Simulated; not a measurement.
Run report: LaO, band-structure calculation

System: LaO (Pm-3m, 2 atoms in the cell).
Method: DFT, PBE, PAW with the program's default frozen-core files, scalar-relativistic, no spin polarisation.

It belongs to a series of runs on one base structure; here: volume scaled by 1, PAW files. Figures and captions count atoms from 1; the log counts them from 0 in places.

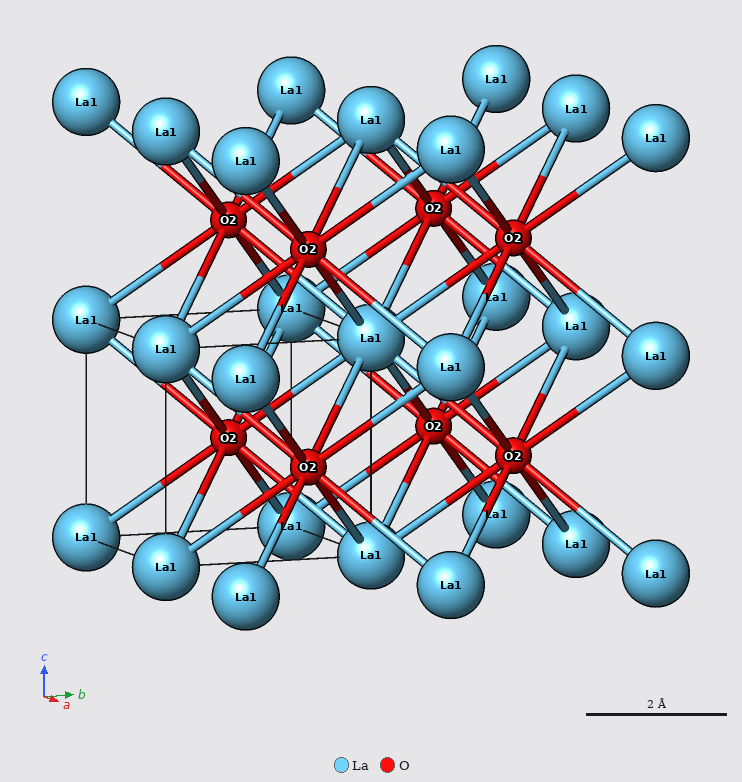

Figure 1. The structure as given in the input (ball-and-stick view of the cell of the calculation, repeated 2 × 2 × 2, seen slightly off an axis; atoms are numbered from 1 in the order of the input). An atom can appear more than once, as a periodic image.

Input
```yaml
crystal:
  lattice:
    - [3.1604077943, 0.0, 0.0]
    - [0.0, 3.1604077943, 0.0]
    - [0.0, 0.0, 3.1604077943]
  atoms:
    - { symbol: La, position: [0.0, 0.0, 0.0] }
    - { symbol: O, position: [0.5, 0.5, 0.5] }
kpoints:
  mp_grid: { grid: [12, 12, 12] }
  band_path:
    path:
      - [0.0, 0.0, 0.0]
      - [0.0, 0.5, 0.0]
      - [0.5, 0.5, 0.0]
      - [0.0, 0.0, 0.0]
      - [0.5, 0.5, 0.5]
      - [0.0, 0.5, 0.0]
      - [0.5, 0.5, 0.5]
      - [0.5, 0.5, 0.0]
    npoints: 8
scf:
  occupations: { method: fermi_dirac, width: 0.1 }
hamiltonian:
  xc: pbe
  pseudopotentials: { kind: paw }
output:
  forces: true
  stress: true
  eigenvalues: true
  populations: true
  dos: { projected: true, de: 0.2, e_range: [-14, 8] }
  write_density: true
  write_potential: true
  elf: true
  volumetric_format: npy
```

Run on 1 thread of Arm Neoverse V2, 112 GiB of memory available, shared host.

Run as:
```bash
dft run input.yaml --threads 1 --pin off --max-ram 2048MiB --backend cpu --events-out ev --progress --plain --runs-dir out
```

What the program printed
```
La: projections on atomic orbitals take those of the free atom [Kr 4d10] 4f0 5s2 5p6 5d1 6s2, of charge +0.00 (hamiltonian.pseudopotentials.projection_atoms); the dataset's partial waves leave at most 1.9e-5 of an orbital's norm unspanned inside its sphere
Engine: dft, aarch64-unknown-linux-gnu
Pseudopotentials: kind: paw
Pseudopotential: La, paw, valence charge 11, recommended cutoff 420 eV (normal), La.paw
Pseudopotential: O, paw, valence charge 6, recommended cutoff 420 eV (normal), O.paw
Functional definition: PBE
  parameter kappa = 0.804
  parameter beta = 0.06672455060314922
  exchange = pbe_x(kappa = kappa, mu = beta*pi^2/3)
  correlation = pbe_c(beta = beta)
Crystal: 2 atoms, lattice volume = 31.567 Å³
Basis set: ecut = 420 eV, 619 PW (Γ), exchange–correlation on 48×48×48 points (8 copies of the dense FFT grid, shifted against one another)
Bands: 13, of which v1, the nominal top of the filled ones, is band 9 counted from 1 (8 counted from 0)
Symmetry: 48 space group operations
Space group: Pm-3m (ITA 221), of the structure as read, at distance tolerance 3.2e-5 Å
k-points: 84 of 1728
Non-local potential: La, projectors of the file, l = 0: 3, l = 1: 2, l = 2: 2, l = 3: 3
Non-local potential: O, projectors of the file, l = 0: 2, l = 1: 2, l = 2: 1
PAW form: soft (Blöchl's): semilocal exchange-correlation on the pseudo side does not see the compensation charge
PAW one-centre angular grid: La, 590 points (default); XC on 64 Gauss nodes
PAW one-centre angular grid: O, 110 points (default); XC on 64 Gauss nodes
Initial density: superposition of atomic densities (neutral atoms: chi_scale 0, normalization atom), corrected by the library's trained network
Initial wavefunctions: pseudopotential atomic-orbital guess
Functional: x = pbe(κ = 0.804, μ = 0.2195149727645171), c = pbe(β = 0.06672455060314922)
SCF iter   1: F=—  HF=-6819.591323 eV  |F-HF|=—  |Δ(HF+E_count)|=         —  Δρ=4.18e-3  dr2=3.03e-3  ethr=1.77e-3  ⟨swp⟩=4.0  Hψ=4763  notcnv=0
preconditioner: auto → none  [metal: Δε(μ)=0.010 eV  Ē_g=12.777 eV  σ=0.100 eV  W_gap=0.02  n_scr=6 (ndim 8)  ℏωp=25.6 eV  f_vac=0.000  D(μ)=1.00/eV (n_scr^D=6)  sad-step TF]
SCF iter   2: F=—  HF=-6819.591642 eV  |F-HF|=—  |Δ(HF+E_count)|=   3.19e-4  Δρ=2.39e-3  dr2=1.04e-3  ethr=1.78e-5  ⟨swp⟩=2.3  Hψ=2421  notcnv=0
SCF iter   3: F=—  HF=-6819.592686 eV  |F-HF|=—  |Δ(HF+E_count)|=   1.04e-3  Δρ=3.07e-3  dr2=2.86e-3  ethr=6.12e-6  ⟨swp⟩=2.0  Hψ=1782  notcnv=0  recentre
SCF iter   4: F=—  HF=-6819.592101 eV  |F-HF|=—  |Δ(HF+E_count)|=   5.85e-4  Δρ=2.80e-4  dr2=2.26e-5  ethr=6.12e-6  ⟨swp⟩=2.0  Hψ=1703  notcnv=0
SCF iter   5: F=—  HF=-6819.592076 eV  |F-HF|=—  |Δ(HF+E_count)|=   2.55e-5  Δρ=8.73e-5  dr2=8.28e-7  ethr=1.33e-7  ⟨swp⟩=2.1  Hψ=1770  notcnv=0
SCF iter   6: F=-6819.592077 eV  HF=-6819.592077 eV  |F-HF|=1.27e-8  |Δ(HF+E_count)|=   1.63e-6  Δρ=1.14e-5  dr2=2.40e-8  ethr=5.88e-10  ⟨swp⟩=7.4  Hψ=7608  notcnv=0
SCF 1 converged in 6 iterations: F = -6819.592077 eV  dr2 = 2.40e-8
  greatest PAW one-centre occupation: 0.969 electrons in one spin orbital (limit 2), on the La atom at site 0 (counted from 0), in its partial waves of l = 0
```

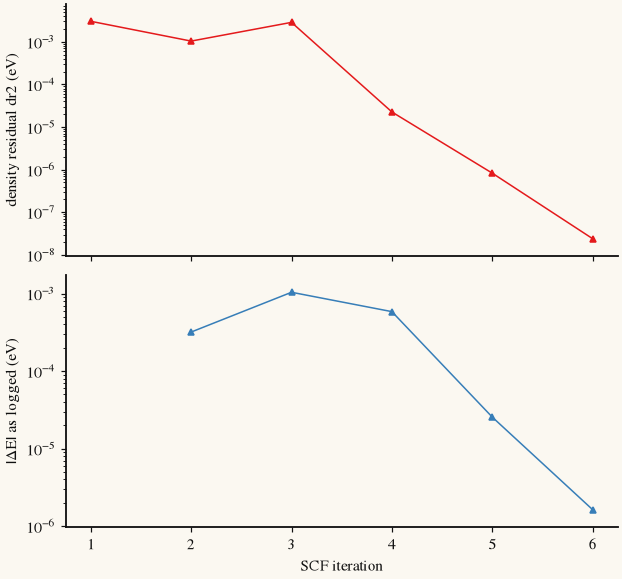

Figure 2. Convergence of the self-consistent field: density residual dr2 and size of the energy change against the SCF iteration. The residual comes down, with one marked jump up, by a factor of about 3, at step 3.

```
NSCF: frozen V_eff on 57 k-points
SCF converged after 6 iterations
Free energy (F): -6819.592077 eV
Harris-Foulkes:  -6819.592077 eV  (|F-HF|=1.27e-8)
Internal energy: -6819.558913 eV  (E = F + TS)
E sigma→0 (E₀):  -6819.575495 eV
Entropy (-TS):   -0.033164 eV (-16.582 meV/atom)
Fermi energy:    16.288389 eV
--- Per-component energies (eV) ---
  E_band       = 39.545046
  E_kinetic    = 371.318224
  E_local      = -445.991950  (includes V_loc(G=0)·N_el)
  E_nonlocal   = 144.023901
  E_hartree    = 157.081445
  E_xc         = -215.494602
  E_vxc        = -245.024119  (∫ρ·V_xc dr)
  E_paw        = -5574.539109  (= ΣΔE_a)
  E_vpaw       = -98.944155  (= ΣTr[D̂ρ^β])
  E_aug_tail   = 0.002393  (compensation charges beyond the density's cutoff)
  E_ewald      = -1255.959215
  E_smearing   = -0.033164  (= −TS)
  E_closure    = -0.000000  (closes the sum)
  Σ components = -6819.592077   (vs F -6819.592077, Δ=0.00e0)
--- Forces (eV/Å), atoms counted from 1 ---
  atom   1  La    -0.00000000     0.00000000    -0.00000000
  atom   2  O      0.00000000     0.00000000     0.00000000
  max |Σ_I F_I| component: 8.84e-30 eV/Å
--- Stress (GPa, compression-positive) ---
       -0.005833       0.000000       0.000000
        0.000000      -0.005833       0.000000
        0.000000       0.000000      -0.005833
  P = ⅓ Tr σ = -0.0058 GPa (-0.058 kbar)
--- Band table (eV; the first three rows and the last of 84) ---
  k-point 0: bands = ["-17.5085", "-2.9042", "0.2088", "0.2088", "0.2088", "12.4962", "12.4962", "12.4962", "14.0595", "14.0595", "17.7795", "17.7795", "17.7795"]
  k-point 1: bands = ["-17.4810", "-3.0022", "0.1440", "0.2340", "0.2340", "12.2558", "12.4453", "12.4453", "14.1135", "14.4098", "17.7479", "17.7884", "17.7884"]
  k-point 2: bands = ["-17.4046", "-3.2871", "0.0110", "0.3037", "0.3037", "11.7006", "12.3016", "12.3016", "14.2699", "15.2899", "17.6531", "17.8155", "17.8155"]
  k-point 83: bands = ["-16.2951", "-2.5302", "-1.5998", "-1.5998", "-1.5998", "9.2874", "9.2874", "9.2874", "17.9482", "17.9482", "17.9482", "18.0737", "18.4251"]
--- Löwdin populations: 2 sites ---
  site symbol       q [e]
     0     La     10.4248
     1      O      6.5394
  spilling = 0.002103 (of n_electrons = 17.000000)
```

File dos.tsv
```
# E-E_F[eV]	g_bin_mean(E)[states/eV]	N(E)
# format = dft-dos/2
# fermi_ev = 16.288389
# fermi_mp_grid = 12 12 12
# fermi_mp_shift = 0 0 0
# tetrahedron_fermi_ev = 16.319903
# g_bin_mean(E): the states in a bin one row spacing wide, centred on E, divided by that spacing. States that the method places at a single energy (under output.dos.method: tetrahedron, those of a tetrahedron whose four corners have one energy) are counted whole in the row whose bin holds that energy (on the edge of two bins, in the lower row). The sum of g_bin_mean over a run of rows, times the row spacing, is the number of states from half a spacing under the first of them to half a spacing over the last (a plain sum, not the trapezoid rule).
-14.000000	0.000000e0	1.000000e1
-13.800000	0.000000e0	1.000000e1
-13.600000	0.000000e0	1.000000e1
-13.400000	0.000000e0	1.000000e1
-13.200000	0.000000e0	1.000000e1
-13.000000	0.000000e0	1.000000e1
-12.800000	0.000000e0	1.000000e1
-12.600000	0.000000e0	1.000000e1
-12.400000	0.000000e0	1.000000e1
-12.200000	0.000000e0	1.000000e1
-12.000000	0.000000e0	1.000000e1
-11.800000	0.000000e0	1.000000e1
-11.600000	0.000000e0	1.000000e1
-11.400000	0.000000e0	1.000000e1
-11.200000	0.000000e0	1.000000e1
-11.000000	0.000000e0	1.000000e1
-10.800000	0.000000e0	1.000000e1
-10.600000	0.000000e0	1.000000e1
-10.400000	0.000000e0	1.000000e1
-10.200000	0.000000e0	1.000000e1
-10.000000	0.000000e0	1.000000e1
-9.800000	0.000000e0	1.000000e1
-9.600000	0.000000e0	1.000000e1
-9.400000	0.000000e0	1.000000e1
-9.200000	0.000000e0	1.000000e1
-9.000000	0.000000e0	1.000000e1
-8.800000	0.000000e0	1.000000e1
-8.600000	0.000000e0	1.000000e1
-8.400000	0.000000e0	1.000000e1
-8.200000	0.000000e0	1.000000e1
-8.000000	0.000000e0	1.000000e1
-7.800000	0.000000e0	1.000000e1
-7.600000	0.000000e0	1.000000e1
-7.400000	0.000000e0	1.000000e1
-7.200000	0.000000e0	1.000000e1
-7.000000	1.252601e-2	1.000000e1
-6.800000	2.174811e-1	1.002067e1
-6.600000	3.803737e-1	1.007971e1
-6.400000	4.781606e-1	1.016696e1
-6.200000	6.737951e-1	1.027750e1
-6.000000	1.000404e0	1.044547e1
-5.800000	1.371651e0	1.067786e1
-5.600000	2.164691e0	1.100697e1
-5.400000	3.525799e0	1.159465e1
-5.200000	2.759283e0	1.225723e1
-5.000000	2.363602e0	1.275888e1
-4.800000	2.487225e0	1.322347e1
-4.600000	2.846088e0	1.376697e1
-4.400000	4.117455e0	1.437978e1
-4.200000	4.708254e0	1.556422e1
-4.000000	7.869687e-1	1.592031e1
-3.800000	1.062430e-1	1.599999e1
-3.600000	0.000000e0	1.600000e1
-3.400000	0.000000e0	1.600000e1
-3.200000	0.000000e0	1.600000e1
-3.000000	0.000000e0	1.600000e1
-2.800000	0.000000e0	1.600000e1
-2.600000	0.000000e0	1.600000e1
-2.400000	0.000000e0	1.600000e1
-2.200000	1.706692e-2	1.600008e1
-2.000000	8.844219e-2	1.601015e1
-1.800000	1.915717e-1	1.603727e1
-1.600000	2.567094e-1	1.608380e1
-1.400000	3.192736e-1	1.614081e1
-1.200000	4.107776e-1	1.621256e1
-1.000000	5.400144e-1	1.630871e1
-0.800000	5.715386e-1	1.642120e1
-0.600000	6.199725e-1	1.653967e1
-0.400000	6.748743e-1	1.666916e1
-0.200000	7.448729e-1	1.681044e1
0.000000	9.576429e-1	1.697088e1
0.200000	1.456950e0	1.722483e1
0.400000	1.257118e0	1.750125e1
0.600000	1.325123e0	1.774859e1
0.800000	2.155053e0	1.804462e1
1.000000	4.380639e0	1.872126e1
1.200000	6.971084e0	1.982488e1
1.400000	1.073477e1	2.168008e1
1.600000	9.051914e0	2.372030e1
1.800000	6.014060e0	2.513460e1
2.000000	1.242430e0	2.594347e1
2.200000	1.810131e-2	2.600000e1
2.400000	0.000000e0	2.600000e1
2.600000	0.000000e0	2.600000e1
2.800000	0.000000e0	2.600000e1
3.000000	0.000000e0	2.600000e1
3.200000	0.000000e0	2.600000e1
3.400000	0.000000e0	2.600000e1
3.600000	0.000000e0	2.600000e1
3.800000	0.000000e0	2.600000e1
4.000000	0.000000e0	2.600000e1
4.200000	0.000000e0	2.600000e1
4.400000	0.000000e0	2.600000e1
4.600000	0.000000e0	2.600000e1
4.800000	0.000000e0	2.600000e1
5.000000	0.000000e0	2.600000e1
5.200000	0.000000e0	2.600000e1
5.400000	0.000000e0	2.600000e1
5.600000	0.000000e0	2.600000e1
5.800000	0.000000e0	2.600000e1
6.000000	0.000000e0	2.600000e1
6.200000	0.000000e0	2.600000e1
6.400000	0.000000e0	2.600000e1
6.600000	0.000000e0	2.600000e1
6.800000	0.000000e0	2.600000e1
7.000000	0.000000e0	2.600000e1
7.200000	0.000000e0	2.600000e1
7.400000	0.000000e0	2.600000e1
7.600000	0.000000e0	2.600000e1
7.800000	0.000000e0	2.600000e1
8.000000	0.000000e0	2.600000e1
```

File populations.tsv
```
# site	symbol	l	j	q
# orbitals = lowdin
# n_electrons = 17.000000
# spilling = 0.002103
# projection_atom_La: [Kr 4d10] 4f0 5s2 5p6 5d1 6s2
0	La	0_5S	-	1.801511
0	La	0_6S	-	0.367801
0	La	1_5P	-	5.789413
0	La	2_5D	-	2.169208
0	La	3_4F	-	0.296875
1	O	0_2S	-	1.722702
1	O	1_2P	-	4.816746
```

File v_z.tsv
```
# z_ang	v_es[eV]	v_tot[eV]
# format = dft-planar-average/11
# xc	pbe
# density_cutoff_ev	1680
# datasets	La=:simpson_from_first_knot:soft	O=:simpson_from_first_knot:soft
# lattice	3.160407794	0.000000000	0.000000000
# lattice	0.000000000	3.160407794	0.000000000
# lattice	0.000000000	0.000000000	3.160407794
# sites	2
# site	57	0.000000000	0.000000000	0.000000000
# site	8	1.580203897	1.580203897	1.580203897
0.000000	4.099726e-1	-1.230441e1
0.131684	4.490838e-1	-1.217556e1
0.263367	7.780185e-1	-1.165202e1
0.395051	1.734718e0	-1.043376e1
0.526735	3.520716e0	-8.292890e0
0.658418	5.968633e0	-5.429202e0
0.790102	8.668017e0	-2.364643e0
0.921786	1.067687e1	-1.611147e-1
1.053469	1.130015e1	4.878435e-1
1.185153	1.118255e1	2.830423e-1
1.316837	1.078572e1	-2.573263e-1
1.448520	1.036354e1	-8.693316e-1
1.580204	1.019022e1	-1.154729e0
1.711888	1.036354e1	-8.693316e-1
1.843571	1.078572e1	-2.573263e-1
1.975255	1.118255e1	2.830423e-1
2.106939	1.130015e1	4.878435e-1
2.238622	1.067687e1	-1.611147e-1
2.370306	8.668017e0	-2.364643e0
2.501990	5.968633e0	-5.429202e0
2.633673	3.520716e0	-8.292890e0
2.765357	1.734718e0	-1.043376e1
2.897040	7.780185e-1	-1.165202e1
3.028724	4.490838e-1	-1.217556e1
```

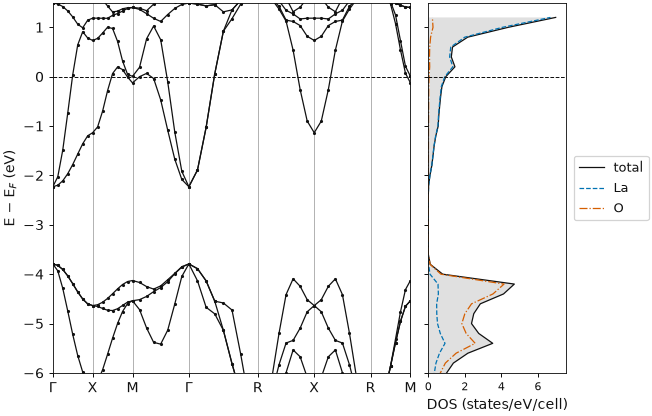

Figure 3. Band structure along Γ–X–M–Γ–R–X–R–M and density of states (projected on Löwdin-orthogonalised atomic shells), with energies from the Fermi level. Bands cross the Fermi level: a metal at this level of theory.

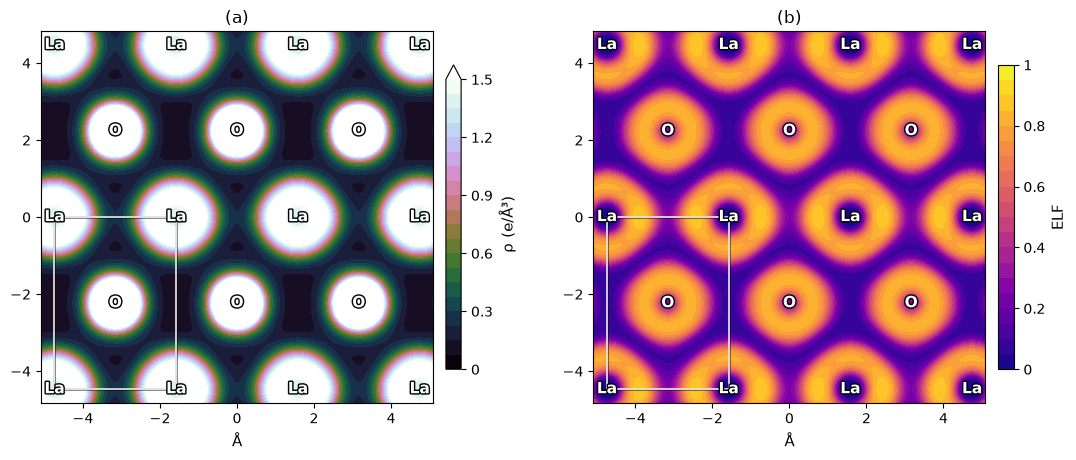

Figure 4. (a) valence pseudo-density; (b) electron localisation function on the (101̄) plane of the conventional cell. The section cuts through La and O sites. La–O (2.74 Å): ρ is about 0.23 e/Å³ halfway; the ELF is about 0.10 at the midpoint; a polar contact without a shared pair, in a metal. Away from the nuclei the density in this plane falls to 0.09 e/Å³ at its lowest. The strong features right at La lie inside the PAW spheres (semicore, d or f shells) and say nothing about bonding. In a PAW calculation such maps are meaningful between the atoms, not at the nuclei.

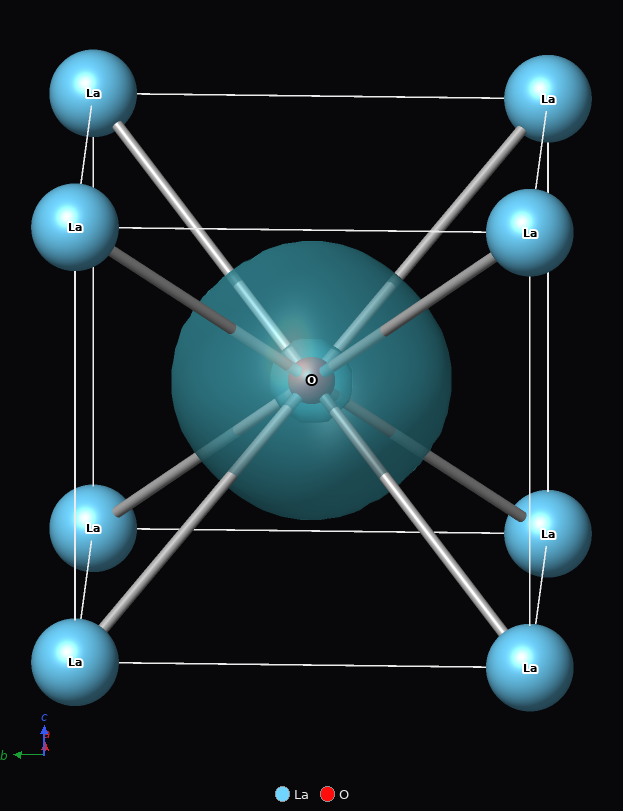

Figure 5. Isosurface of the electron localisation function at 0.6 (cyan), seen at an oblique angle. Core shells and regions of very low density are left out. Sticks mark near contacts. The outline is the cell set on symmetry axes. Along the contacts the grid gives the following. La–O (2.74 Å): the ELF is about 0.10 at the midpoint; a polar contact without a shared pair, in a metal.

Key numbers

- outcome: converged
- space group (tolerance 0.01 Å): Pm-3m (221)
- electrons treated: 17
- free energy: −6819.5921 eV
- Fermi energy: 16.288 eV
- pressure: −0.01 GPa
- electronic character: metal
- largest force (length of the vector): under 0.001 eV/Å
- wall time: 3.2 s
- peak memory: 0.33 GiB

The cell holds an odd number of electrons but the run has no spin polarisation.
